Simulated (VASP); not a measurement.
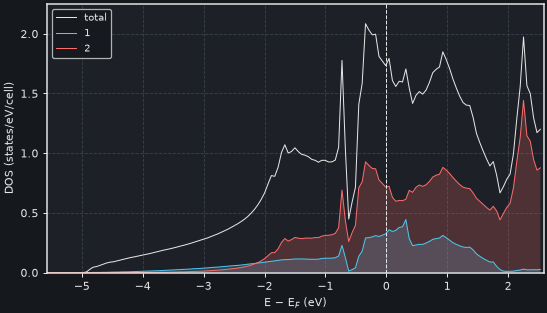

Density of states. Energies are counted from the Fermi level. The partial curves are projected inside the PAW spheres; the rest of the total lies in parts that aren't drawn and between the spheres.

Structure: fcc Y, space group Fm-3m (No. 225), 1 atom in the primitive cell; cubic a = 5.103 Å.

Computed with VASP: r2SCAN, VASP PAW PBE potentials, release 64 (Y_sv), no spin polarisation, no spin-orbit coupling, 14×14×14 k mesh in the self-consistent step, 520 eV cutoff, tetrahedron occupations.

The numbered curves are projections. Which is which? The candidates: Y d, Y p.

1 is Y p; 2 is Y d.

Metal or insulator, and how many states lie at the Fermi level?

It is a metal. The density of states at the Fermi level is about 1.8 per eV and cell (mean within 0.25 eV).

The density of states comes from the program's own step for it, whose mesh and broadening can differ from those of the self-consistent step. The PAW data sets were made with another functional. With so many states at the Fermi level a magnetic or distorted state may lie lower. The cell was built by a generator and needn't be a form met in nature.

Timing: the VASP run behind this took 90 s on one MPI rank of Intel Xeon 6975P-C (Granite Rapids). Command: `mpirun -np 1 vasp_std > vasp.out`. The host was shared with other jobs, which can slow a run.
